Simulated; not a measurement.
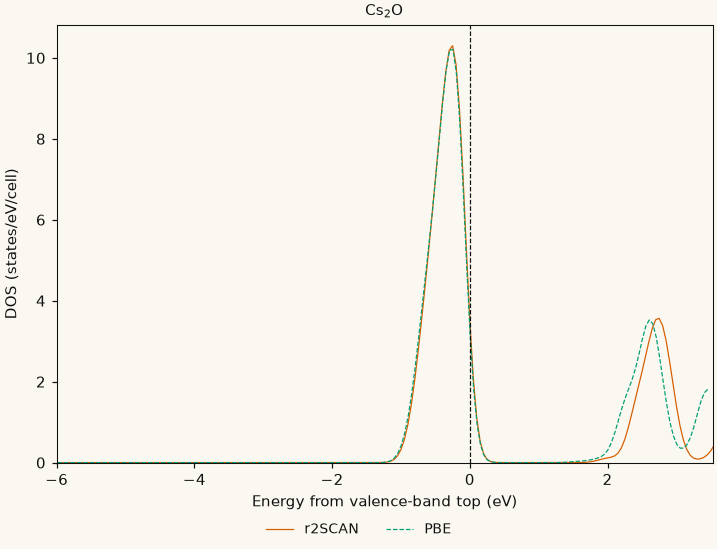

Total densities of states of Cs$_{2}$O, space group R-3m, 3 atoms in the cell, antifluorite type, epitaxial (111) strain −3.0%, by two methods on the same cell. The curves are built from the levels of the k mesh with Gaussians 0.3 eV wide, which also blur the band edges. Each is counted from its own valence-band top.

> What changes from one method to the other?

r2SCAN gives a gap of 1.91 eV and PBE gives a gap of 1.59 eV.

Settings. r2SCAN: DFT, r2SCAN, plane waves, PAW, no spin polarisation, 6×6×6 k mesh, 500 eV cutoff. PBE: DFT, PBE, plane waves, PAW, no spin polarisation, 6×6×6 k mesh, 420 eV cutoff, Fermi-Dirac smearing of 0.02 eV.

Run times: of two timed runs behind this (inputs of 3 atoms), the shorter needed 1 s of wall time and the longer 2.4 s, on 4 threads of Arm Neoverse V2. The hosts were shared, so the times are rough. The program was a development build.
